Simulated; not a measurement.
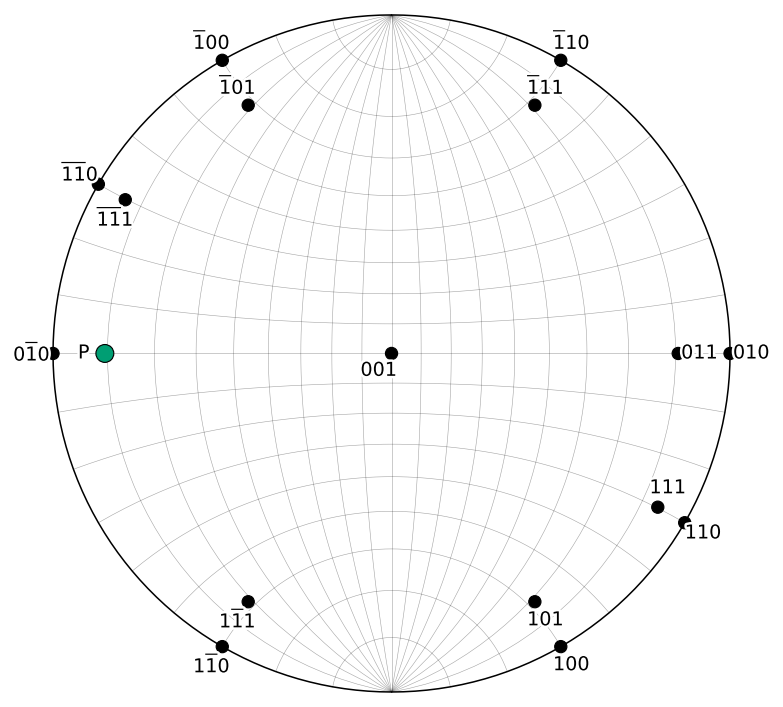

Crystal: Rb, the end point of a relaxation with DFT PBEsol, scalar-relativistic, plane waves, PAW; the starting structure was generated, so it need not be a known form of this composition. Stereographic projection of plane normals (upper hemisphere) centred on (0 0 1). All values are computed from the atomic coordinates in the standard setting (tolerance 0.002 Å).

a = 9.444 Å, b = 9.444 Å, c = 48.978 Å, α = 90.00°, β = 90.00°, γ = 120.00°.

Question: Index the pole marked P.

Answer: P is (0 −1 1), in four indices (0 −1 1 1), 80.5° from the centre.

Question: What is the angle between the normals of (1 0 1) and (1 −1 0), and what are their d_hkl = 1/|g|?

Answer: 60.5°; d = 8.067 Å and 8.179 Å.

The PBEsol cell relaxation behind this (12 atoms in its input) took 24 min of wall time on 4 threads (processor not recorded). The program was a development build.
